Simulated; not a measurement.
# Calculations on LuAs

**1. Relaxation**

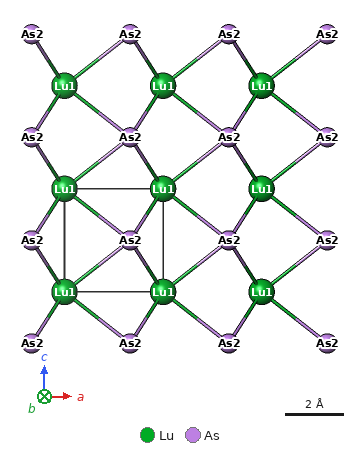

Solid LuAs (built on the WC type), before the relaxation. Style: ball-and-stick. Shown: the cell of the calculation, repeated 2 × 1 × 2 with one cell outlined, along the b axis.

Method: DFT r2SCAN, scalar-relativistic, plane waves, PAW.

Input file:
```yaml
crystal:
  lattice:
    - [3.9446293801, 0.0, 0.0]
    - [-1.9723146901, 3.4161492517, 0.0]
    - [0.0, 0.0, 3.5725334591]
  atoms:
    - { symbol: Lu, position: [0.0, 0.0, 0.0] }
    - { symbol: As, position: [0.6666666667, 0.3333333333, 0.5] }
basis:
  ecutwfc: 500
  ecutrho_ratio: 4
kpoints:
  mp_grid: { grid: [10, 10, 10] }
hamiltonian:
  xc: r2scan
scf:
  occupations: { method: gaussian, width: 0.05 }
output:
  forces: true
  stress: true
  eigenvalues: true
relax:
  f_tol: 0.02
  max_steps: 40
  cell: { stress_tol: 0.2, fix: [volume] }
```

Run as
```bash
dft run input.yaml --threads 2 --pin off --max-ram 2662MiB --backend cpu --events-out ev --progress --plain --runs-dir out
```

Predict the outcome.

After 1 accepted move (3 points after the start) the energy has fallen by 1.2 meV per cell of the calculation. All forces vanish by symmetry, so only the cell relaxes. Pressure: −1.03 GPa at the start and −1.13 GPa at the end. The line search rejected the trial step at point 1 of the run, counted from 0. The SCF was repeated once at an unchanged geometry on a basis and grid sized afresh for the cell, which shifted the energy by less than 0.05 meV per cell of the calculation at most. The atoms keep their places relative to the cell (all moves are under 0.005 Å). The drawn cell changes at constant volume: a = b 3.945 → 3.934 Å (−0.3 %), c 3.573 → 3.592 Å (+0.6 %). Among the contacts that change: Lu1–Lu1 3.573 → 3.592 Å. The space group stays P-6m2 (No. 187).

History of the run:

| step | E − E(0), meV/atom | pressure, GPa | note |
| --- | --- | --- | --- |
| 0 | 0.00 | -1.03 |  |
| 1 | 2.10 | -1.34 | rejected |
| 2 | -0.61 | -1.13 |  |
| 3 | -0.61 | -1.13 | same geometry, new basis |

Final geometry:

```
CELL_PARAMETERS angstrom
3.93374 0.00000 0.00000
-1.96687 3.40672 0.00000
0.00000 0.00000 3.59234
ATOMIC_POSITIONS crystal
Lu 0.00000 0.00000 0.00000
As 0.66667 0.33333 0.50000
```

**2. Relaxation**

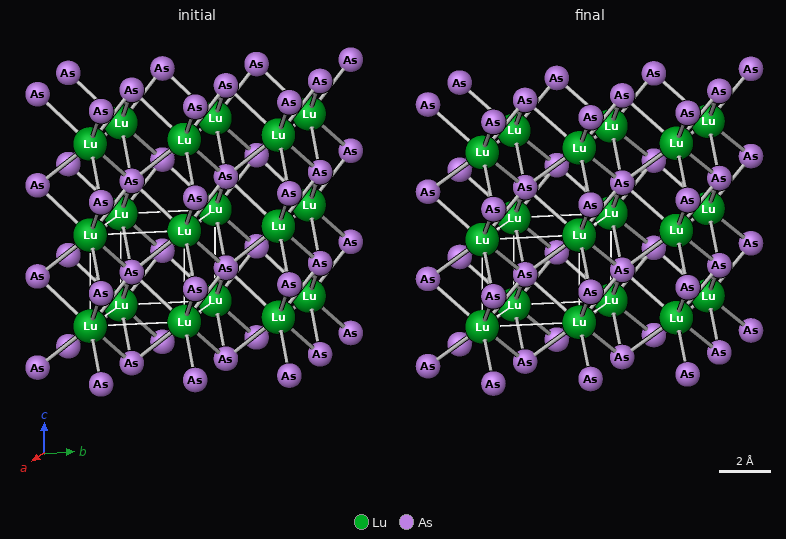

The structure of a crystal of LuAs (built on the WC type) (coarse preliminary run) before (left) and after (right) a relaxation, at one scale.

A ball-and-stick model of the cell of the calculation, repeated 1 × 2 × 2 with one cell outlined, seen slightly off an axis.

The calculation used DFT PBE, scalar-relativistic, plane waves, PAW.

The input:
```yaml
crystal:
  lattice:
    - [3.8243512521, 0.0, 0.0]
    - [-1.9121756261, 3.3119853373, 0.0]
    - [0.0, 0.0, 3.7323773479]
  atoms:
    - { symbol: Lu, position: [0.0, 0.0, 0.0] }
    - { symbol: As, position: [0.6666666667, 0.3333333333, 0.5] }
basis:
  ecutwfc: 420
  ecutrho_ratio: 4
kpoints:
  mp_grid: { grid: [6, 6, 6] }
hamiltonian:
  xc: pbe
scf:
  occupations: { method: gaussian, width: 0.05 }
output:
  forces: true
  stress: true
  eigenvalues: true
relax:
  f_tol: 0.03
  max_steps: 60
  cell: { stress_tol: 0.3 }
```

Run as
```bash
dft run input.yaml --threads 2 --pin off --max-ram 2662MiB --backend cpu --events-out ev --progress --plain --runs-dir out
```

Question: What changed between the two?

Answer: The atoms keep their places relative to the cell (all moves are under 0.005 Å). The drawn cell changes as follows: a = b 3.824 → 3.945 Å (+3.1 %), c 3.732 → 3.573 Å (−4.3 %); the volume changes by +1.8 %. Among the contacts that change: Lu1–Lu1 3.732 → 3.573 Å. Among the angles between lasting bonds that change: As2–Lu1–As2 80.4° → 76.2°, Lu1–As2–Lu1 80.4° → 76.2°, Lu1–As2–Lu1 82.8° → 85.9°. The space group stays P-6m2 (No. 187). After 3 accepted moves (4 points after the start) the energy has fallen by 36.9 meV per atom. All forces vanish by symmetry, so only the cell relaxes. The pressure goes from 0.65 to −0.04 GPa. The SCF was repeated once at an unchanged geometry on a basis and grid sized afresh for the cell, which shifted the energy by 0.2 meV per atom at most. Cost: 11 s on 2 threads of Arm Neoverse V2, with other jobs on the host, peak memory 0.36 GiB.

**3. A change**

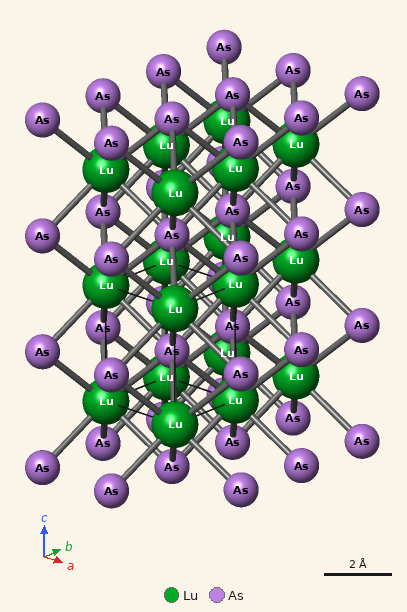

The starting point is a crystal of LuAs (built on the WC type). A ball-and-stick model of the cell of the calculation, repeated 1 × 2 × 2 with one cell outlined, seen from a free direction.

The calculation used DFT r2SCAN, scalar-relativistic, plane waves, PAW. Settings: plane-wave cutoff 500 eV; k-point mesh 10 × 10 × 10; occupations gaussian; smearing width 0.05 eV; no spin polarisation.

Now this is done to it. The cell is strained by +1.5 % along [3 2 0], −1.5 % along [1 −3 0], none along the third axis (volume 0.0 %), the atoms keeping their fractional coordinates. No relaxation follows.

> What is the effect?

Energy change: +3.4 meV per atom. The pressure goes from 0.0 to 0.0 GPa. The principal stresses (compression positive) are 1.6 GPa along [1 −3 0], −1.5 GPa along [3 2 0], none along the third axis. The largest forces, 0.083 eV/Å, act on Lu and As; on the As atom it points along −a. Among the bonded contacts that change: As–Lu 2.882 → 2.859 to 2.905 Å. The space group (tolerance 0.01 Å) goes from P-6m2 (No. 187) to Pm (No. 6).

Drawn alike, the variant:

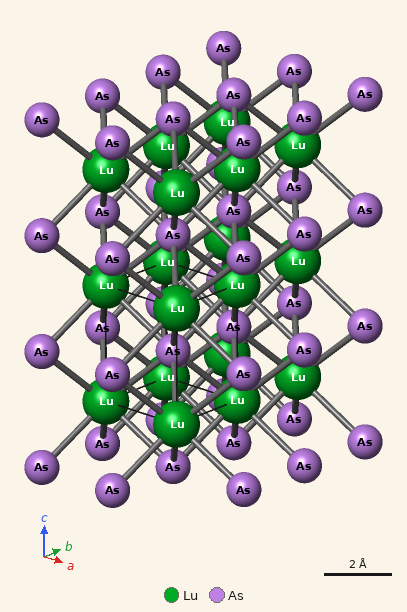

**4. Distortion**

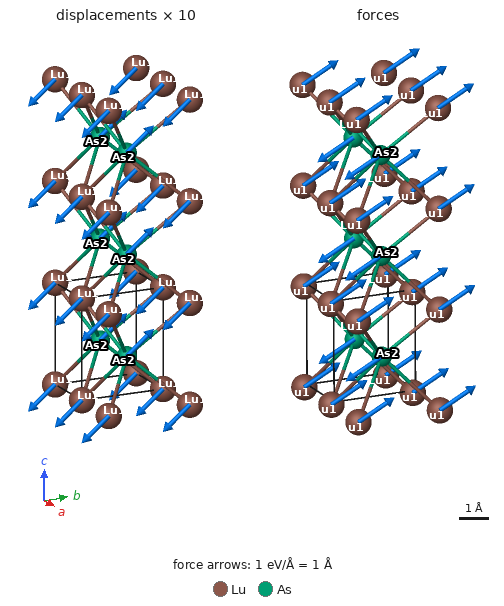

Left: solid LuAs (built on the WC type), with blue arrows for the displacements applied to it (without the part that the change of the cell carries along). Right: the displaced structure with the computed forces. Besides, the cell is strained by +1.2 % along [3 1 −2], +0.3 % roughly along [1 3 1], −2.3 % along [2 0 3] (volume −0.8 %). The picture is a ball-and-stick view of the cell of the calculation, repeated 2 × 1 × 3 with one cell outlined, seen slightly off an axis.

All numbers below come from DFT r2SCAN, scalar-relativistic, plane waves, PAW. Settings: plane-wave cutoff 500 eV; k-point mesh 10 × 10 × 10; occupations gaussian; smearing width 0.05 eV; no spin polarisation.

> Describe the distortion and the response.

Atoms are displaced by 0.14 Å relative to the cell: As2 0.14 Å along [1 2 2], Lu1 0.14 Å along [−1 −2 −2]. No relaxation follows. The energy rises by 89.4 meV per atom. Pressure: 0.0 GPa before, 3.0 GPa after. The principal stresses (compression positive) are 7.7 GPa along [1 2 2], 2.0 GPa along [1 3 −3], −0.8 GPa roughly along a. The largest forces, 1.5 eV/Å, act on Lu1 and As2; on As2 it points roughly along [−1 −2 −1]. The forces point straight back along the displacements (cosine −0.98). Among the bonded contacts that change: As–Lu 2.882 → 2.600 to 3.109 Å. The space group (tolerance 0.01 Å) goes from P-6m2 (No. 187) to P1 (No. 1).
